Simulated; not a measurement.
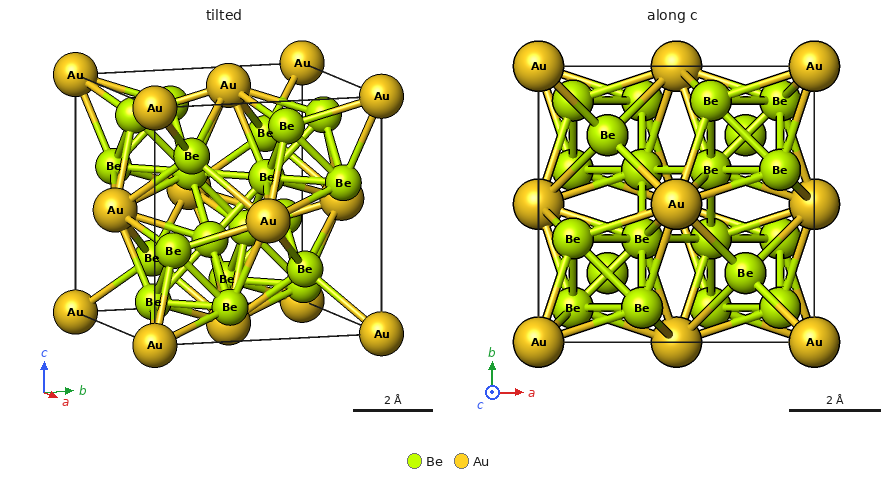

Ball-and-stick representation of a periodic structure, projected slightly off an axis and along the c axis. The parallelepiped is the conventional unit cell.

Be₅Au, space group F-43m (No. 216), a = 6.113 Å, b = 6.113 Å, c = 6.113 Å, α = 90.00°, β = 90.00°, γ = 90.00°. Origin of the cell: a structure based on an entry of the Crystallography Open Database. Earlier steps of the study, as a rule a relaxation of our own, may have changed the cell and positions, so they can lie some per cent off the listed ones. It went into a calculation with the program.

This one geometry was computed with an electronic-structure code (DFT, plane waves, PAW) at three levels of theory: r2SCAN, PBE with spin-orbit coupling and PBE.

How does the band gap change with the level of theory?

All levels give a metal.

Collect the results in a table.

| level | cutoff (eV) | k-mesh of the run's cell | gap (eV) | pressure (GPa) |
| --- | --- | --- | --- | --- |
| r2SCAN | 500 | 10×10×10 | metal | -1.1 |
| PBE with spin-orbit coupling | 420 | 10×10×10 | metal | -0.5 |
| PBE | 420 | 10×10×10 | metal | 0.0 |

Gaps are taken on the k-mesh, the band path or extra points of each run.

Wall-clock times with 6 atoms in the input: PBE single point with spin-orbit coupling, 1.7 min; PBE single point, 4.2 min; r2SCAN single point, 4.7 min. They ran on one thread of Intel Xeon at 2.5 GHz (Skylake/Cascade Lake). This isn't a like-for-like benchmark. The hosts were shared, so the times are rough. The program was a development build.
